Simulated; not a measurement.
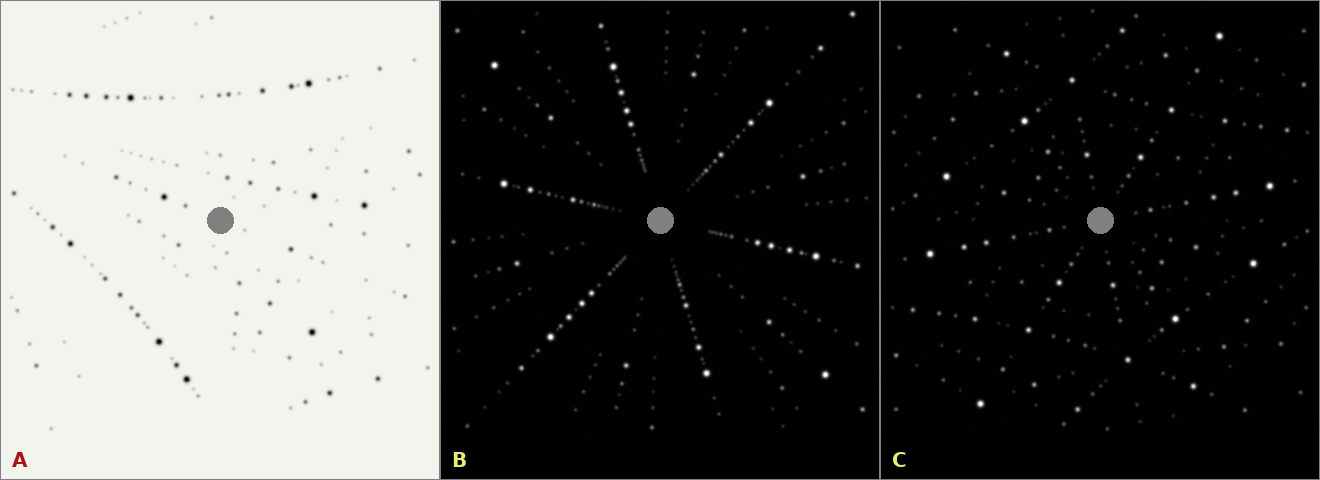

Simulated back-reflection Laue patterns (white X-rays, 0.45 to 2.2 Å, flat plate covering ±45° about the beam, kinematic intensities, seen from the source). Crystal: CaZn2P2, space group P-3m1 (No. 164), a = 4.04 Å, c = 6.84 Å (hexagonal axes). Structure: the end point of a relaxation with the program, DFT, PAW plane waves, pbe; the starting structure was generated, so it need not be a known form of this composition.

### The directions [001], [100], [101] point towards the source, in some order. Which is which?

A: [101], symmetry 1 (no symmetry). B: [001], symmetry 3m (a threefold axis with three mirror lines). C: [100], symmetry 2 (a twofold rotation only). The Laue class is -3m.

Run time: the run behind this (5 atoms in its input) took 41 s of wall time on 2 threads (processor not recorded). The program was a development build.
